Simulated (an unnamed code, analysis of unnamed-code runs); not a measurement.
**F centre in CaO: optical absorption band against experiment**

How near does this set-up come to the measured optical absorption band? Subject: F centre in CaO. Set-up: LDA, 64-site cell, LDA lattice, 420 eV, k: the zone centre alone. The model is a cell of 64 host atoms with 1 O taken out. The excitation energy is a difference of total energies with one electron moved up within one spin channel. A local or semilocal functional is the cheapest first rung.

Measured beforehand: Vertical absorption energy: 3.1 eV, by optical absorption (quoted in “Electronic Structure of the F Center in the Alkaline Earth Oxides”, 1976, T. M. Wilson and R. F. Wood, quoting earlier work (1968)).

Calculated with the unnamed code; plane-wave PAW DFT, LDA; relaxation of all atoms of a defect supercell.

## Step 1: Set-up

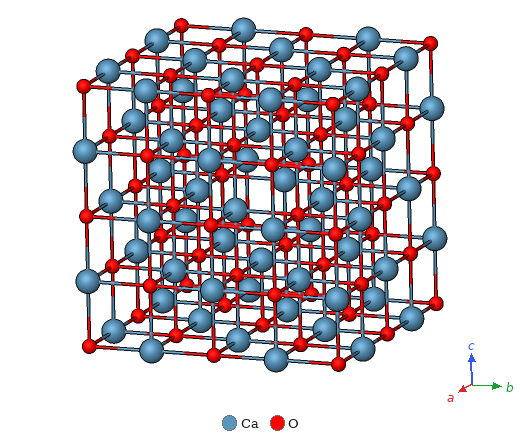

Start, viewed slightly off an axis; calcium blue, oxygen red. Some periodic images of atoms are drawn too.

The cell holds 63 atoms: 32 Ca and 31 O. Its edges and angles: a = 9.416 Å, b = 9.416 Å, c = 9.416 Å, α = 90.0°, β = 90.0°, γ = 90.0°. It derives from CaO (space group Fm-3m). Nearest the centre at fractional (0.250, 0.500, 0.500): Ca12 at 2.35 Å, Ca19 at 2.35 Å, Ca25 at 2.35 Å, Ca56 at 2.35 Å, Ca28 at 2.35 Å, Ca27 at 2.35 Å, O14 at 3.33 Å, O8 at 3.33 Å.

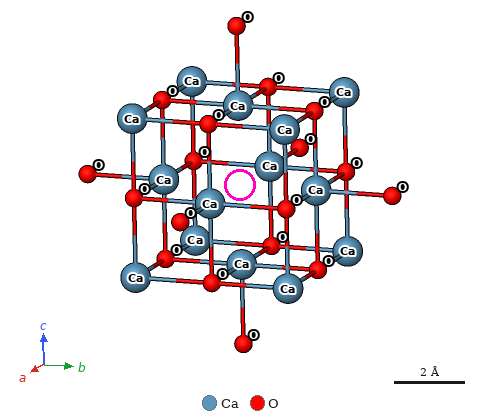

The atoms within 5 Å of the centre. A ring marks the centre wherever it is empty.

The host's primitive cell comes from a first run (plane-wave PAW DFT, LDA; relaxation of the host's cell and atoms): vectors of 3.329, 3.329 and 3.329 Å. That is 13.04 Å³ an atom. The supercell is built on it.

## Step 2: Relaxation, charge 0

Every later number rests on the structure around the defect, so the atoms are relaxed at the host's lattice first.

File relax/input.yaml:

```yaml
relax:
  f_tol: 0.02
  max_steps: 80
  escape_saddle: false
crystal:
  lattice:
    - [9.41580669, 0.0, 0.0]
    - [0.0, 9.41580669, 0.0]
    - [0.0, 0.0, 9.41580669]
  atoms:
    - { symbol: Ca, position: [0.0, 0.0, 0.0] }
    - { symbol: Ca, position: [0.0, 0.25, 0.25] }
    - { symbol: Ca, position: [0.25, 0.0, 0.25] }
    - { symbol: Ca, position: [0.25, 0.25, 0.0] }
    - { symbol: O, position: [0.0, 0.0, 0.25] }
    - { symbol: O, position: [0.0, 0.25, 0.0] }
    - { symbol: O, position: [0.25, 0.0, 0.0] }
    - { symbol: O, position: [0.25, 0.25, 0.25] }
    - { symbol: Ca, position: [0.0, 0.0, 0.5] }
    - { symbol: Ca, position: [0.0, 0.25, 0.75] }
    - { symbol: Ca, position: [0.25, 0.0, 0.75] }
    - { symbol: Ca, position: [0.25, 0.25, 0.5] }
    - { symbol: O, position: [0.0, 0.0, 0.75] }
    - { symbol: O, position: [0.0, 0.25, 0.5] }
    - { symbol: O, position: [0.25, 0.0, 0.5] }
    - { symbol: O, position: [0.25, 0.25, 0.75] }
    - { symbol: Ca, position: [0.0, 0.5, 0.0] }
    - { symbol: Ca, position: [0.0, 0.75, 0.25] }
    - { symbol: Ca, position: [0.25, 0.5, 0.25] }
    - { symbol: Ca, position: [0.25, 0.75, 0.0] }
    - { symbol: O, position: [0.0, 0.5, 0.25] }
    - { symbol: O, position: [0.0, 0.75, 0.0] }
    - { symbol: O, position: [0.25, 0.5, 0.0] }
    - { symbol: O, position: [0.25, 0.75, 0.25] }
    - { symbol: Ca, position: [0.0, 0.5, 0.5] }
    - { symbol: Ca, position: [0.0, 0.75, 0.75] }
    - { symbol: Ca, position: [0.25, 0.5, 0.75] }
    - { symbol: Ca, position: [0.25, 0.75, 0.5] }
    - { symbol: O, position: [0.0, 0.5, 0.75] }
    - { symbol: O, position: [0.0, 0.75, 0.5] }
    - { symbol: O, position: [0.25, 0.75, 0.75] }
    - { symbol: Ca, position: [0.5, 0.0, 0.0] }
    - { symbol: Ca, position: [0.5, 0.25, 0.25] }
    - { symbol: Ca, position: [0.75, 0.0, 0.25] }
    - { symbol: Ca, position: [0.75, 0.25, 0.0] }
    - { symbol: O, position: [0.5, 0.0, 0.25] }
    - { symbol: O, position: [0.5, 0.25, 0.0] }
    - { symbol: O, position: [0.75, 0.0, 0.0] }
    - { symbol: O, position: [0.75, 0.25, 0.25] }
    - { symbol: Ca, position: [0.5, 0.0, 0.5] }
    - { symbol: Ca, position: [0.5, 0.25, 0.75] }
    - { symbol: Ca, position: [0.75, 0.0, 0.75] }
    - { symbol: Ca, position: [0.75, 0.25, 0.5] }
    - { symbol: O, position: [0.5, 0.0, 0.75] }
    - { symbol: O, position: [0.5, 0.25, 0.5] }
    - { symbol: O, position: [0.75, 0.0, 0.5] }
    - { symbol: O, position: [0.75, 0.25, 0.75] }
    - { symbol: Ca, position: [0.5, 0.5, 0.0] }
    - { symbol: Ca, position: [0.5, 0.75, 0.25] }
    - { symbol: Ca, position: [0.75, 0.5, 0.25] }
    - { symbol: Ca, position: [0.75, 0.75, 0.0] }
    - { symbol: O, position: [0.5, 0.5, 0.25] }
    - { symbol: O, position: [0.5, 0.75, 0.0] }
    - { symbol: O, position: [0.75, 0.5, 0.0] }
    - { symbol: O, position: [0.75, 0.75, 0.25] }
    - { symbol: Ca, position: [0.5, 0.5, 0.5] }
    - { symbol: Ca, position: [0.5, 0.75, 0.75] }
    - { symbol: Ca, position: [0.75, 0.5, 0.75] }
    - { symbol: Ca, position: [0.75, 0.75, 0.5] }
    - { symbol: O, position: [0.5, 0.5, 0.75] }
    - { symbol: O, position: [0.5, 0.75, 0.5] }
    - { symbol: O, position: [0.75, 0.5, 0.5] }
    - { symbol: O, position: [0.75, 0.75, 0.75] }
basis:
  ecutwfc: 420
  xc_grid: 2
hamiltonian:
  xc: lda
kpoints:
  mp_grid: { grid: [1, 1, 1] }
magnetization:
  spin_polarized: true
  initial_magnetization: 0
  spin_locking: { lock_magnetization: hard }
scf:
  occupations: { method: fermi_dirac, width: 0.01 }
  max_iter: 120
output:
  forces: true
checkpoint:
  write: "../relax.run"
  compress: false
  write_wavefunctions: true
  write_every: 100000
```

The run is started by

```console
> dft run input.yaml --threads 2 --pin off --max-ram 3768MiB --backend cpu --events-out ev --progress --plain --runs-dir out
```

Numbers of over 12 decimals in the logs are rounded to 6 here.

What it wrote:

```text
[... repeated set-up lines and file paths are left out, and long positions are rounded to six places ...]
Engine: dft, x86_64-unknown-linux-gnu
Pseudopotentials: kind: paw
Pseudopotential: Ca, paw, valence charge 10, recommended cutoff 420 eV (normal), Ca.paw
Pseudopotential: O, paw, valence charge 6, recommended cutoff 420 eV (normal), O.paw
Functional definition: SPW92
  exchange = slater_x
  correlation = pw_c
Crystal: 63 atoms, lattice volume = 834.781 Å³
Basis set: ecut = 420 eV, 16279 PW (Γ), exchange–correlation on 128×128×128 points (8 copies of the dense FFT grid, shifted against one another)
Bands: 316, of which v1, the nominal top of the filled ones, is band 253 counted from 1 (252 counted from 0)
Symmetry: 48 space group operations
Space group: Pm-3m (ITA 221), of the structure as read, at distance tolerance 9.4e-5 Å
k-points: 1
Non-local potential: Ca, projectors of the file, l = 0: 3, l = 1: 2, l = 2: 2
Non-local potential: O, projectors of the file, l = 0: 2, l = 1: 2, l = 2: 1
PAW form: soft (Blöchl's): semilocal exchange-correlation on the pseudo side does not see the compensation charge
PAW frozen core: Ca, regenerated for the run's functional, and the local potential with it (the file was generated under x = pbe(κ = 0.804, μ = 0.219515), c = pbe(β = 0.066725))
PAW frozen core: O, regenerated for the run's functional, and the local potential with it (the file was generated under x = pbe(κ = 0.804, μ = 0.219515), c = pbe(β = 0.066725))
PAW one-centre angular grid: Ca, 110 points (default); XC on 64 Gauss nodes
PAW one-centre angular grid: O, 110 points (default); XC on 64 Gauss nodes
Initial density: superposition of atomic densities (chi_scale 0.1, normalization cell, long waves kept (reshape's long-wave potential 0.38 eV rms))
Initial wavefunctions: pseudopotential atomic-orbital guess
Functional: x = slater, c = lda
SCF iter   1: F=—  HF=-74073.693201 eV  |F-HF|=—  |Δ(HF+E_count)|=         —  Δρ=5.42e-2 (↑5.42e-2 ↓5.42e-2)  dr2=9.72e1  dr2_m=0.00e0  M=0.000 μB ∫|m|=0.000 μB  β_m=0.30  ethr=3.10e-3  ⟨swp⟩=7.0  Hψ=1311  notcnv=0  defer=33
preconditioner: auto → Resta (q_TF=auto, 2.510 Å⁻¹)  ε∞=3.7  [insulator: Δε(μ)=1.532 eV  Ē_g=16.592 eV  σ=0.010 eV  W_gap=1.00  n_scr=250 (ndim 8)  ℏωp=27.0 eV  f_vac=0.000  D(μ)=0.00/eV (n_scr^D=0)  ε∞_Penn≈3.7]
spin=Collinear: Resta preconditioning applied to the charge; magnetization (m = ρ↑ − ρ↓) channel mixes plain (no charge-response kernel on spin).
SCF iter   2: F=—  HF=-74053.603911 eV  |F-HF|=—  |Δ(HF+E_count)|=    2.01e1  Δρ=1.84e-2 (↑1.84e-2 ↓1.84e-2)  dr2=1.38e1  dr2_m=0.00e0  M=0.000 μB ∫|m|=0.000 μB  β_m=0.36  ethr=3.10e-3  ⟨swp⟩=4.0  Hψ=717  notcnv=0  defer=54
SCF iter   3: F=—  HF=-74050.770420 eV  |F-HF|=—  |Δ(HF+E_count)|=    2.83e0  Δρ=1.02e-2 (↑1.02e-2 ↓1.02e-2)  dr2=4.40e0  dr2_m=0.00e0  M=0.000 μB ∫|m|=0.000 μB  β_m=0.61  ethr=2.73e-3  ⟨swp⟩=3.0  Hψ=622  notcnv=0  defer=54
SCF iter   4: F=—  HF=-74049.873244 eV  |F-HF|=—  |Δ(HF+E_count)|=   8.97e-1  Δρ=2.79e-3 (↑2.79e-3 ↓2.79e-3)  dr2=2.10e-1  dr2_m=0.00e0  M=0.000 μB ∫|m|=0.000 μB  β_m=0.70  ethr=8.69e-4  ⟨swp⟩=2.0  Hψ=625  notcnv=0  defer=54
SCF iter   5: F=—  HF=-74049.881073 eV  |F-HF|=—  |Δ(HF+E_count)|=   7.83e-3  Δρ=1.98e-3 (↑1.98e-3 ↓1.98e-3)  dr2=1.09e-1  dr2_m=0.00e0  M=0.000 μB ∫|m|=0.000 μB  β_m=0.60  ethr=4.14e-5  ⟨swp⟩=2.0  Hψ=495  notcnv=0  defer=54
SCF iter   6: F=—  HF=-74049.860512 eV  |F-HF|=—  |Δ(HF+E_count)|=   2.06e-2  Δρ=2.25e-4 (↑2.25e-4 ↓2.25e-4)  dr2=1.31e-3  dr2_m=0.00e0  M=0.000 μB ∫|m|=0.000 μB  β_m=0.78  ethr=2.15e-5  ⟨swp⟩=2.0  Hψ=393  notcnv=0  defer=54
SCF iter   7: F=—  HF=-74049.863691 eV  |F-HF|=—  |Δ(HF+E_count)|=   3.18e-3  Δρ=6.86e-5 (↑6.86e-5 ↓6.86e-5)  dr2=1.03e-4  dr2_m=0.00e0  M=0.000 μB ∫|m|=0.000 μB  β_m=0.86  ethr=2.58e-7  ⟨swp⟩=2.0  Hψ=356  notcnv=0  defer=54
SCF iter   8: F=—  HF=-74049.863747 eV  |F-HF|=—  |Δ(HF+E_count)|=   5.61e-5  Δρ=6.56e-5 (↑6.56e-5 ↓6.56e-5)  dr2=1.17e-4  dr2_m=0.00e0  M=0.000 μB ∫|m|=0.000 μB  β_m=0.86  ethr=2.03e-8  ⟨swp⟩=2.0  Hψ=480  notcnv=0  defer=54
SCF iter   9: F=-74049.863721 eV  HF=-74049.863722 eV  |F-HF|=6.25e-7  |Δ(HF+E_count)|=   2.53e-5  Δρ=7.02e-6 (↑7.02e-6 ↓7.02e-6)  dr2=1.18e-6  dr2_m=0.00e0  M=0.000 μB ∫|m|=0.000 μB  ethr=1.98e-9  ⟨swp⟩=2.0  Hψ=764  notcnv=0
SCF 1 converged in 9 iterations: F = -74049.863721 eV  dr2 = 1.18e-6
  greatest PAW one-centre occupation: 0.996 electrons in one spin orbital (limit 2), on the Ca atom at site 55 (counted from 0), in its partial waves of l = 0
relax step   1: F+E_penalty+E_count = -74049.86372136 eV  Δ(F+E_penalty+E_count) = +0.000e0 eV  max|allowed force component| = 6.284e-1 eV/Å  Δτ_max = 0.0000 Å  (9 SCF iters, dr2 threshold 1.00e-5 eV, accepted)
[... the SCF cycles and remarks between the steps are left out from here to the last step ...]
relax step   2: F+E_penalty+E_count = -74049.84389866 eV  Δ(F+E_penalty+E_count) = +1.982e-2 eV  max|allowed force component| = 7.291e-1 eV/Å  Δτ_max = 0.0988 Å  (10 SCF iters, dr2 threshold 2.47e-5 eV, rejected (line search))
relax step   3: F+E_penalty+E_count = -74049.96196814 eV  Δ(F+E_penalty+E_count) = -9.825e-2 eV  max|allowed force component| = 5.521e-2 eV/Å  Δτ_max = 0.0482 Å  (8 SCF iters, accepted)
SCF iter   1: F=—  HF=-74049.966498 eV  |F-HF|=—  |Δ(HF+E_count)|=         —  Δρ=4.03e-4 (↑4.03e-4 ↓4.03e-4)  dr2=6.21e-3  dr2_m=0.00e0  M=0.000 μB ∫|m|=0.000 μB  β_m=0.30  ethr=3.48e-5  ⟨swp⟩=7.0  Hψ=871  notcnv=0  defer=18
SCF iter   2: F=—  HF=-74049.965393 eV  |F-HF|=—  |Δ(HF+E_count)|=   1.11e-3  Δρ=2.39e-4 (↑2.39e-4 ↓2.39e-4)  dr2=2.24e-3  dr2_m=0.00e0  M=0.000 μB ∫|m|=0.000 μB  β_m=0.48  ethr=1.23e-6  ⟨swp⟩=2.0  Hψ=365  notcnv=0  defer=50
SCF iter   3: F=—  HF=-74049.964688 eV  |F-HF|=—  |Δ(HF+E_count)|=   7.05e-4  Δρ=8.08e-5 (↑8.08e-5 ↓8.08e-5)  dr2=2.30e-4  dr2_m=0.00e0  M=0.000 μB ∫|m|=0.000 μB  β_m=0.51  ethr=4.42e-7  ⟨swp⟩=2.0  Hψ=487  notcnv=0  defer=50
SCF iter   4: F=—  HF=-74049.964550 eV  |F-HF|=—  |Δ(HF+E_count)|=   1.38e-4  Δρ=2.60e-5 (↑2.60e-5 ↓2.60e-5)  dr2=1.53e-5  dr2_m=0.00e0  M=0.000 μB ∫|m|=0.000 μB  β_m=0.66  ethr=4.54e-8  ⟨swp⟩=2.0  Hψ=483  notcnv=0  defer=50
SCF iter   5: F=—  HF=-74049.966920 eV  |F-HF|=—  |Δ(HF+E_count)|=   2.37e-3  Δρ=5.70e-6 (↑5.70e-6 ↓5.70e-6)  dr2=1.00e-6  dr2_m=0.00e0  M=0.000 μB ∫|m|=0.000 μB  β_m=0.77  ethr=3.02e-9  ⟨swp⟩=2.0  Hψ=487  notcnv=0  defer=50
SCF iter   6: F=—  HF=-74049.966920 eV  |F-HF|=—  |Δ(HF+E_count)|=   5.20e-8  Δρ=4.57e-6 (↑4.57e-6 ↓4.57e-6)  dr2=5.50e-7  dr2_m=0.00e0  M=0.000 μB ∫|m|=0.000 μB  β_m=0.66  ethr=1.98e-10  ⟨swp⟩=2.0  Hψ=487  notcnv=0  defer=50
SCF iter   7: F=-74049.966920 eV  HF=-74049.966920 eV  |F-HF|=6.46e-9  |Δ(HF+E_count)|=   1.15e-7  Δρ=9.29e-7 (↑9.29e-7 ↓9.29e-7)  dr2=1.69e-8  dr2_m=0.00e0  M=0.000 μB ∫|m|=0.000 μB  ethr=1.98e-11  ⟨swp⟩=2.0  Hψ=857  notcnv=0
SCF 4 converged in 7 iterations: F = -74049.966920 eV  dr2 = 1.69e-8
relax step   4: F+E_penalty+E_count = -74049.96692015 eV  Δ(F+E_penalty+E_count) = -4.952e-3 eV  max|allowed force component| = 1.412e-2 eV/Å  Δτ_max = 0.0072 Å  (7 SCF iters, accepted)
NSCF: frozen V_eff on 1 k-points
the band table was solved once a step of the walk had ended and its energy, with any forces and stress, was formed, with the checks that follow a solve (1225 applications of the Hamiltonian). They found nothing against the state; [...]
SCF converged after 7 iterations
Stability checked in part: among states of this total moment the steps that led to this state did not find it unstable. No probe was made; neither looks for a lower state of another moment (fixed_total_moment; see scf.lower_state_search)
Magnetization: 0.0000 μB (253.0000 up, 253.0000 down)
Absolute magnetization: 0.0000 μB (∫|ρ↑−ρ↓|)
Spin contamination: 0.0000 ħ² per cell (⟨S²⟩ above its minimum at these occupations)
Per-site moments (μB) at R_I (Å): [(0.0, 0.969060), (0.0, 0.969221), (0.0, 0.965685), [... 60 left out ...]
Free energy (F): -74049.966920 eV
Harris-Foulkes:  -74049.966920 eV  (|F-HF|=6.46e-9)
Internal energy: -74049.966920 eV  (E = F + TS)
E sigma→0 (E₀):  -74049.966920 eV
Fermi energy:    11.111364 (↑ 11.111364, ↓ 11.111364) eV
--- Per-component energies (eV) ---
  E_band       = -2978.669453
  E_kinetic    = 14422.594871
  E_local      = -27815.690237  (includes V_loc(G=0)·N_el)
  E_nonlocal   = 3695.910217
  E_hartree    = 9203.879229
  E_xc         = -6655.049541
  E_vxc        = -8436.322965  (∫ρ·V_xc dr)
  E_paw        = -30684.768805  (= ΣΔE_a)
  E_vpaw       = -3253.000338  (= ΣTr[D̂ρ^β])
  E_aug_tail   = 0.077323  (compensation charges beyond the density's cutoff)
  E_ewald      = -36228.985847
  E_core_change = 12.065871  (= ΣΔE_core)
  E_smearing   = -0.000000  (= −TS)
  E_closure    = -0.000000  (closes the sum)
  Σ components = -74049.966920   (vs F -74049.966920, Δ=0.00e0)
--- Forces (eV/Å), atoms counted from 1 ---
  atom   1  Ca    -0.00241837    -0.00000000     0.00000000
  atom   2  Ca    -0.00432074    -0.00432074    -0.00432074
  [... 5 atoms left out ...]
  atom   8  O     -0.00000000     0.01412435     0.01412435
  [... 3 atoms left out ...]
  atom  12  Ca     0.00000000    -0.00217110     0.00000000
  [... 1 atom left out ...]
  atom  14  O      0.01412435     0.01412435     0.00000000
  [... 4 atoms left out ...]
  atom  19  Ca     0.00000000     0.00000000    -0.00217110
  [... 4 atoms left out ...]
  atom  24  O      0.00000000    -0.01412435     0.01412435
  atom  25  Ca    -0.00217110    -0.00000000     0.00000000
  [... 1 atom left out ...]
  atom  27  Ca     0.00000000     0.00000000     0.00217110
  atom  28  Ca    -0.00000000     0.00217110     0.00000000
  [... 2 atoms left out ...]
  atom  31  O      0.00000000    -0.01412435    -0.01412435
  [... 24 atoms left out ...]
  atom  56  Ca     0.00217110     0.00000000     0.00000000
  [... 7 atoms left out ...]
  max |Σ_I F_I| component: 2.95e-17 eV/Å
--- Band table (eV) ---
  k-point 0 ↑: bands = ["-29.0291", "-28.9454", "-28.9454", "-28.9309", [... 308 left out ...] "15.8374", "15.8432", "15.8889", "15.8889"]
  k-point 0 ↓: bands = ["-29.0291", "-28.9454", "-28.9454", "-28.9309", [... 308 left out ...] "15.8374", "15.8432", "15.8889", "15.8889"]
--- Relaxed structure (4 steps of the walk, 3 accepted, 0 SCFs on fresh bases) ---
  F+E_penalty+E_count = -74049.96692015 eV   max|allowed force component| = 1.412e-2 eV/Å
  atoms:
    - { symbol: Ca, position: [-0.000501, 0, 0] }
    - { symbol: Ca, position: [0.000466, 0.250466, 0.250466] }
    [... 5 atoms left out ...]
    - { symbol: O, position: [0.25, 0.249195, 0.249195] }
    [... 3 atoms left out ...]
    - { symbol: Ca, position: [0.25, 0.244119, 0.5] }
    [... 1 atom left out ...]
    - { symbol: O, position: [-0.000805, 0.249195, 0.5] }
    [... 4 atoms left out ...]
    - { symbol: Ca, position: [0.25, 0.5, 0.244119] }
    [... 4 atoms left out ...]
    - { symbol: O, position: [0.25, 0.750805, 0.249195] }
    - { symbol: Ca, position: [-0.005881, 0.5, 0.5] }
    [... 1 atom left out ...]
    - { symbol: Ca, position: [0.25, 0.5, 0.755881] }
    - { symbol: Ca, position: [0.25, 0.755881, 0.5] }
    [... 2 atoms left out ...]
    - { symbol: O, position: [0.25, 0.750805, 0.750805] }
    [... 24 atoms left out ...]
    - { symbol: Ca, position: [0.505881, 0.5, 0.5] }
    [... 7 atoms left out ...]
```

It took 23 s on 2 threads of Intel Xeon 6975P-C (Granite Rapids), shared host; peak memory 1.6 GiB; 43 s of CPU time.

Relaxation path:

```
step  energy less that of the first step (eV)  largest force component (eV/Å)
   1                                   0.0000                          0.6284
   2                                   0.0198                          0.7291
   3                                  -0.0982                          0.0552
   4                                  -0.1032                          0.0141
```

Relaxation step 2 was tried and not accepted.

The run keeps the 48 symmetry operations that it works with, so distortions that break them were not tested.

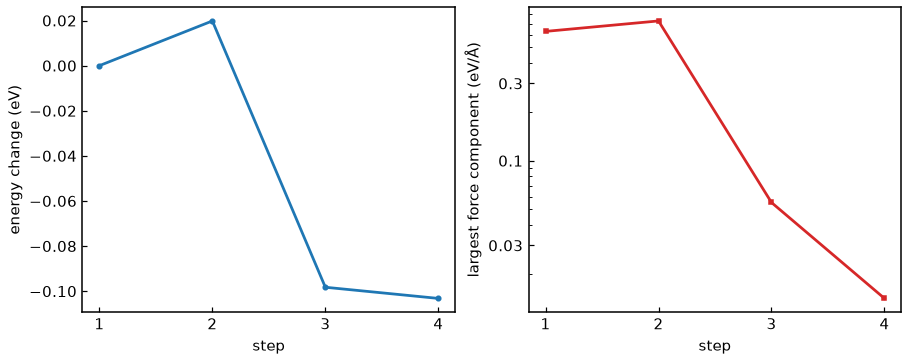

Energy and largest force along the relaxation.

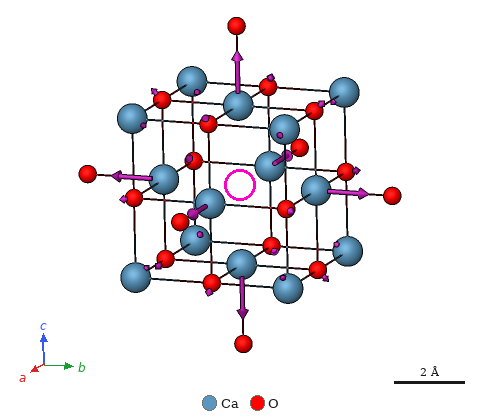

Displacements in the relaxation near the centre, exaggerated; the longest in the cell stands for 0.06 Å. A ring marks the centre wherever it is empty.

The atoms that moved most (Å):

```csv
atom,dx,dy,dz,length
Ca28,0.000,0.055,0.000,0.055
Ca27,0.000,0.000,0.055,0.055
Ca56,0.055,0.000,0.000,0.055
Ca25,-0.055,0.000,0.000,0.055
Ca19,0.000,0.000,-0.055,0.055
Ca12,0.000,-0.055,0.000,0.055
Ca20,0.000,0.013,0.000,0.013
Ca11,0.000,0.000,0.013,0.013
```

The atoms nearest to the centre after the run:

```
atom  distance (Å)
Ca12         2.409
Ca27         2.409
Ca28         2.409
Ca19         2.409
Ca25         2.409
Ca56         2.409
  O8         3.340
 O14         3.340
 O21         3.340
 O24         3.340
 O45         3.340
 O16         3.340
 O52         3.340
 O30         3.340
 O31         3.340
 O29         3.340
```

This step gave:

| Property | Result |
| --- | --- |
| free energy | -74049.9669 eV |
| spin contamination | 0 |

(Part 1 of 2 ends here.)

[Logs are printed without paths, hosts, clocks, repeated set-up lines and the standing remarks that a program may print on its own settings, such as how far it seeks lower states.]

[Hosts, paths, dates, database ids (printed as entryN), source tags and the programs' standing remarks are cut or masked in the printed files.]

[For some hosts the program warned that the k-mesh of the response run may be too coarse for force constants and the static dielectric constant; such warnings are not shown here.]
